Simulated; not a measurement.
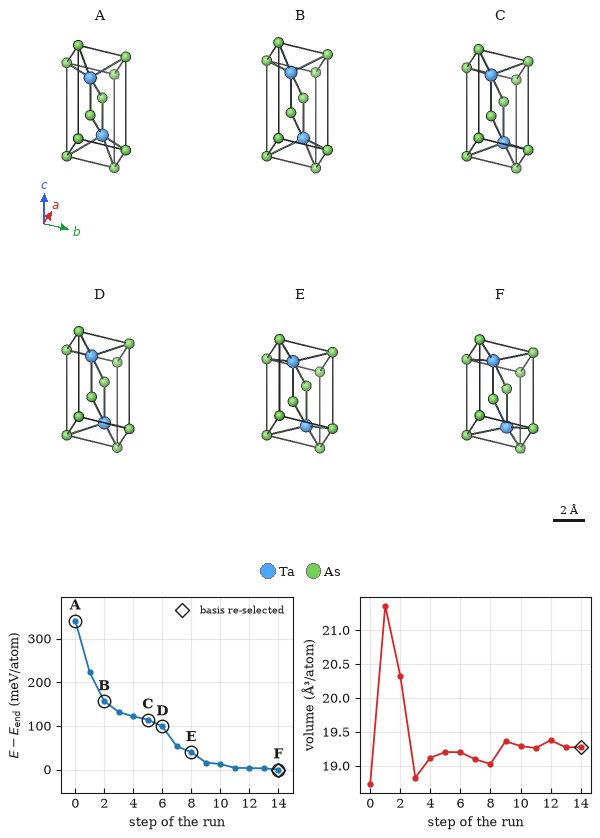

Frames of a relaxation of crystalline Ta2As3 (built on the A-type sesquioxide_164 type) (coarse preliminary run), marked on the history of the run. A ball-and-stick model of the cell of the calculation, seen from a free direction.

Case: A-type sesquioxide type (P-3m1, No. 164).

All numbers below come from DFT PBE, scalar-relativistic, plane waves, PAW.

Input file:
```yaml
crystal:
  lattice:
    - [4.1112451962, 0.0, 0.0]
    - [-2.0556225981, 3.5604427811, 0.0]
    - [0.0, 0.0, 6.3964297088]
  atoms:
    - { symbol: Ta, position: [0.3333333333, 0.6666666667, 0.245] }
    - { symbol: Ta, position: [0.6666666667, 0.3333333333, 0.755] }
    - { symbol: As, position: [0.0, 0.0, 0.0] }
    - { symbol: As, position: [0.3333333333, 0.6666666667, 0.645] }
    - { symbol: As, position: [0.6666666667, 0.3333333333, 0.355] }
basis:
  ecutwfc: 420
kpoints:
  mp_grid: { grid: [6, 6, 4] }
hamiltonian:
  xc: pbe
scf:
  occupations: { method: gaussian, width: 0.1 }
  lower_state_search: "off"
output:
  forces: true
  stress: true
  eigenvalues: true
relax:
  adjacent_minimum: "off"
  f_tol: 0.04
  max_steps: 70
  cell: { stress_tol: 0.4 }
```

Launched with:
```bash
dft run input.yaml --threads 1 --pin off --max-ram 2560MiB --backend cpu --events-out ev --progress --plain --runs-dir out
```

> Describe the path.

The largest moves relative to the cell, 0.57 Å, are those of Ta1 and Ta2. Ta2 goes along +c. Largest moves by element: Ta 0.57 Å, As 0.03 Å. Cell: a = b 4.111 → 4.628 Å (+12.6 %), c 6.396 → 5.196 Å (−18.8 %). Volume +2.9 %. Near-neighbour distances that change, for instance: Ta1–As4 3.838 → 2.572 Å, Ta1–Ta2 3.932 → 3.017 Å, Ta1–As5 2.476 → 2.917 Å, Ta1–As3 2.844 → 2.762 Å. New near contacts form: Ta1–As4 (3.84 → 2.57 Å), Ta1–Ta2 (3.93 → 3.02 Å), Ta2–As5 (3.84 → 2.57 Å). Among the angles between lasting bonds that change: Ta1–As3–Ta2 87.4° → 66.2°, Ta1–As3–Ta1 92.6° → 113.8°, Ta2–As4–Ta2 112.3° → 105.0°. The space group stays P-3m1 (No. 164). Over 13 accepted moves (14 points after the start) the energy falls by 341 meV per atom. The largest force component goes from 2 to 0.013 eV/Å. Pressure: 14.93 GPa at the start and 0.21 GPa at the end. The SCF was repeated once at an unchanged geometry on a basis and grid sized afresh for the cell, which shifted the energy by 2.7 meV per atom at most. Energy changes below include the shifts from bases selected anew. From step 0 to 2: Ta atoms move most (0.24 Å), volume +8.6 %, energy −185 meV per atom. From step 2 to 5: Ta atoms move most (0.20 Å), volume −5.5 %, energy −41.9 meV per atom. From step 5 to 6: As atoms move most (0.06 Å), energy −15.7 meV per atom. From step 6 to 8: As atoms move most (0.13 Å), volume −0.9 %, energy −59.0 meV per atom. From step 8 to 14: As atoms move most (0.17 Å), volume +1.3 %, energy −39.7 meV per atom.

```csv
step,"E − E(0), meV/atom","largest force component, eV/Å","pressure, GPa","volume, Å³/atom",note
0,0.00,2.0379,14.93,18.726,
1,-118.94,0.5723,-6.18,21.360,
2,-185.03,0.5173,-3.82,20.329,
3,-209.51,0.2620,2.47,18.826,
4,-219.73,0.0499,0.82,19.119,
5,-226.90,0.1677,0.48,19.203,
6,-242.62,0.2916,0.52,19.200,
7,-288.21,0.1776,0.98,19.094,
8,-301.61,1.1799,3.03,19.028,
9,-325.39,0.2960,-0.86,19.362,
10,-328.98,0.5779,-0.05,19.292,
11,-337.60,0.2362,-0.07,19.261,
12,-338.04,0.0569,-0.53,19.377,
13,-338.69,0.0136,0.02,19.273,
14,-341.34,0.0126,0.21,19.273,"same geometry, new basis"
```

The PBE cell relaxation behind this (5 atoms in its input) took 58 s of wall time on one thread of Intel Xeon 6975P-C (Granite Rapids), with a peak memory of 0.48 GiB. The host was shared, and the program was a development build.
